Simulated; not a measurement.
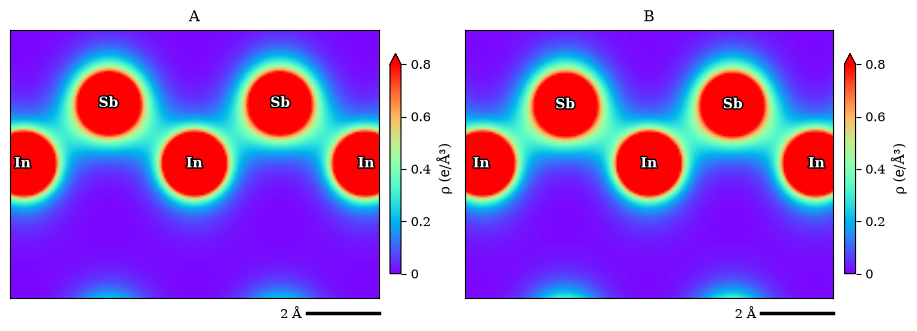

InSb. The valence charge density (pseudo) of two cells that differ in size, on the (011̄) plane of each (indices in the axes of the calculation cell), at one length scale and on one colour scale: A has 38.0 Å³ an atom and B 35.3.

Theory: DFT, PBE, plane waves, PAW.

The density is the valence pseudo-density of a PAW calculation; it isn't the true density close to the nuclei.

The larger cell:

```yaml
crystal:
  lattice:
    - [0.00000, 3.36150, 3.36150]
    - [3.36150, 0.00000, 3.36150]
    - [3.36150, 3.36150, 0.00000]
  atoms:
    - { symbol: In, position: [0.00000, 0.00000, 0.00000] }
    - { symbol: Sb, position: [0.25000, 0.25000, 0.25000] }
```

The smaller cell: a = 4.638 Å, b = 4.638 Å, c = 4.650 Å, α = 59.92°, β = 59.92°, γ = 59.83°.

Q: What does the compression do to the bonding and the properties?

A: From the larger cell to the smaller, the shortest In–Sb contact goes from 2.91 to 2.84 Å, and the density at its midpoint from 0.31 to 0.35 e/Å³; the pressure goes from −1.3 to 1.4 GPa.

Of two timed runs behind this (PBE single point; inputs of 2 atoms), the shorter needed 3.3 s of wall time and the longer 8.4 s, on 2 threads of Arm Neoverse N1. The hosts were shared with other jobs. The program was a development build.
